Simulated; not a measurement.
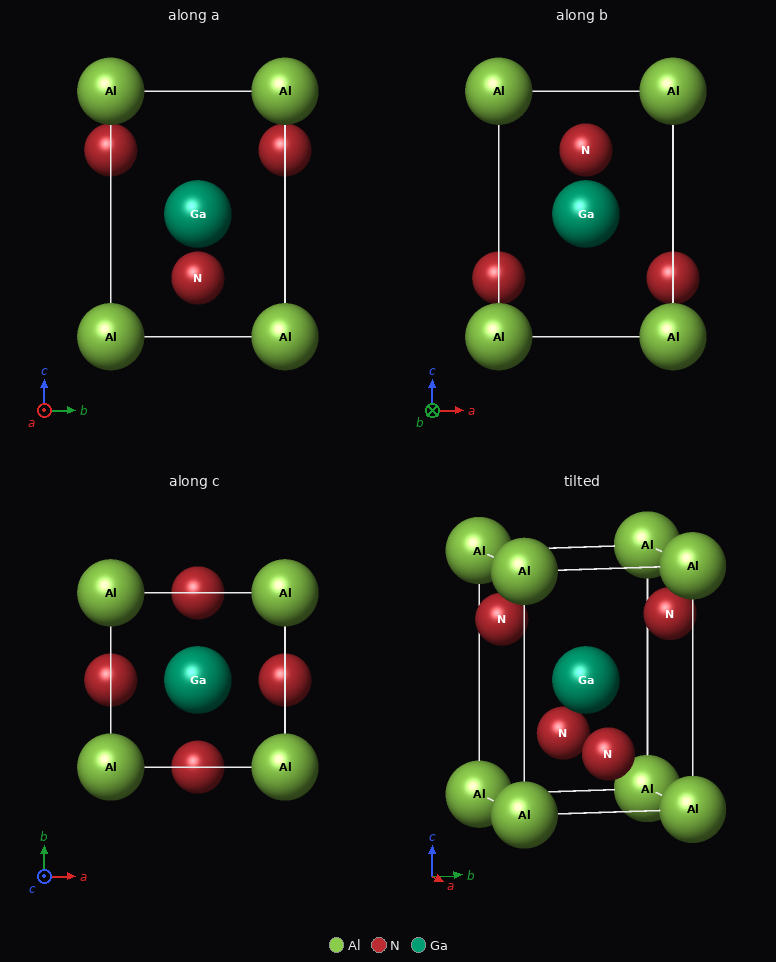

Spheres-only representation of a periodic structure, projected along the a axis, along the b axis, along the c axis and slightly off an axis. The parallelepiped is the conventional unit cell.

Lattice parameters: a = 3.1385 Å, b = 3.1385 Å, c = 4.4227 Å, α = 90.000°, β = 90.000°, γ = 90.000°.

**Express the structure as a CIF with its space group and independent sites, with free fractional coordinates to two decimals.**

```cif
data_structure
_symmetry_space_group_name_H-M 'P -4 m 2'
_symmetry_Int_Tables_number 115
_cell_length_a 3.1385
_cell_length_b 3.1385
_cell_length_c 4.4227
_cell_angle_alpha 90.000
_cell_angle_beta 90.000
_cell_angle_gamma 90.000
_cell_volume 43.56
loop_
_atom_site_label
_atom_site_type_symbol
_atom_site_symmetry_multiplicity
_atom_site_Wyckoff_symbol
_atom_site_fract_x
_atom_site_fract_y
_atom_site_fract_z
_atom_site_occupancy
Al1 Al 1 a 0.00 0.00 0.00 1
N1 N 2 g 0.00 0.50 0.24 1
Ga1 Ga 1 c 0.50 0.50 0.50 1
```

It goes back to a structure type filled with these elements by a generator (whether the compound takes this form wasn't checked). Earlier steps of the study may have refined or changed the cell and positions. It went into a calculation with the program.
